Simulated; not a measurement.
Start from this file.

```xyz
6
Lattice="4.4616 0.0000 0.0000 0.0000 4.4616 0.0000 0.0000 0.0000 2.7946" Properties=species:S:1:pos:R:3 pbc="T T T"
V     0.0000    0.0000    0.0000
V     2.2308    2.2308    1.3973
O     1.3286    1.3286    0.0000
O     0.9022    3.5594    1.3973
O     3.1330    3.1330    0.0000
O     3.5594    0.9022    1.3973
```

Question: Characterise the structure given above.

Answer: The stoichiometry is VO$_{2}$. It is primitive tetragonal, space group P4_2/mnm (No. 136). The arrangement is known as rutile. Atoms per cell: 6 (2 V, 4 O).

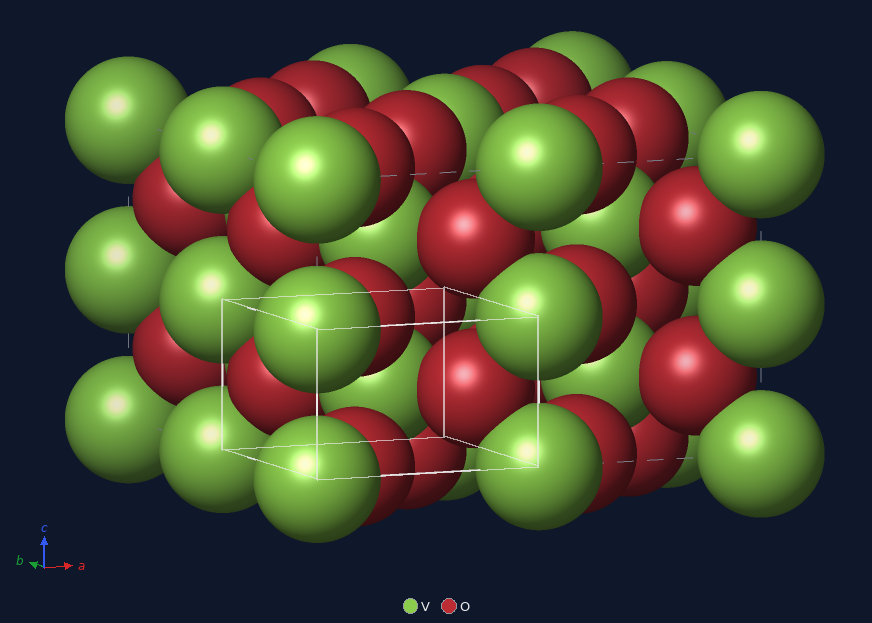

A space-filling rendering, viewed slightly off an axis. Solid lines give the conventional unit cell, repeated here 2×2×2 times.

Provenance: a measured structure from the Crystallography Open Database. The cell was then strained or its atoms displaced on purpose. The atoms were relaxed in a fixed cell with DFT, PBE, plane-wave PAW, scalar-relativistic.

At this level of theory the cell isn't at rest (compressed, at 19 GPa), so its distances can differ from those at equilibrium, the more so the softer the solid.

Run time: the run behind this (6 atoms in its input) took 71 s (wall time) on one thread of Intel Xeon 6975P-C (Granite Rapids), with a peak memory of 0.88 GiB. Command: `dft run input.yaml --threads 1 --pin off --max-ram 3072MiB --backend cpu --events-out ev --progress --plain --runs-dir out`. The host was shared, so the time is rough. The program was a development build.
